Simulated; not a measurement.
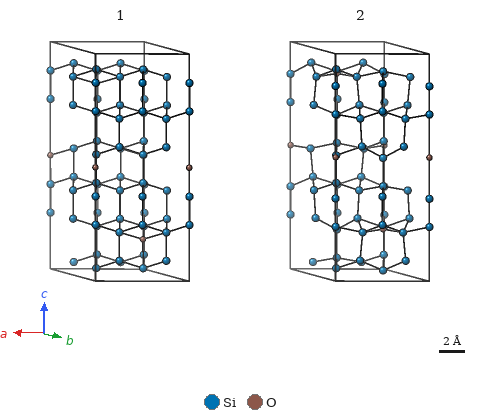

Two geometries of a defect cell of composition Si16O, drawn at one scale. One is the start of a relaxation, the other its converged end. A ball-and-stick model of the conventional cell (3 times the calculation's cell) (origin shifted), seen from a free direction. Lengths and directions refer to the drawn axes.

Theory: DFT PBEsol, scalar-relativistic, plane waves, PAW. Set-up: plane-wave cutoff 420 eV; k-point mesh 2 × 2 × 2; occupations fermi dirac; smearing width 0.05 eV; collinear spin; atoms relaxed in a fixed cell; force threshold 0.08 eV/Å; at most 25 steps.

Which geometry has the lower energy?

Answer. Structure 2 is the relaxed one. It is an interstitial O in diamond Si. The run prepares the start of a later molecular dynamics calculation, from a guessed geometry. The atom that moves furthest is the O atom (0.83 Å along +c). By element the largest moves are O 0.83 Å, Si 0.31 Å. The cell stays as it was. Among the contacts that change: O–Si 2.402 → 3.411 Å, O–Si 2.356 → 1.913 Å, O–Si 2.310 → 1.914 Å, Si–Si 2.351 → 2.607 Å. Among the angles between lasting bonds that change: Si–Si–Si 109.5° → 87.8°, Si–Si–Si 109.5° → 125.9°, Si–Si–Si 109.5° → 122.6°. After 7 geometry steps the energy has fallen by 1.347 eV per cell of the calculation. Largest force component: 0.44 eV/Å at the start, 0.034 eV/Å at the end. The program noted that the starting moments weren't kept. The run took 2.3 min on 1 thread of Arm Neoverse V1, with other jobs on the host, peak memory 0.69 GiB.

Limits of the set-up: the k-point mesh may be coarse for a cell with partly filled bands; the periodic images lie only 7.7 Å apart, so the values are limited by the cell's size.
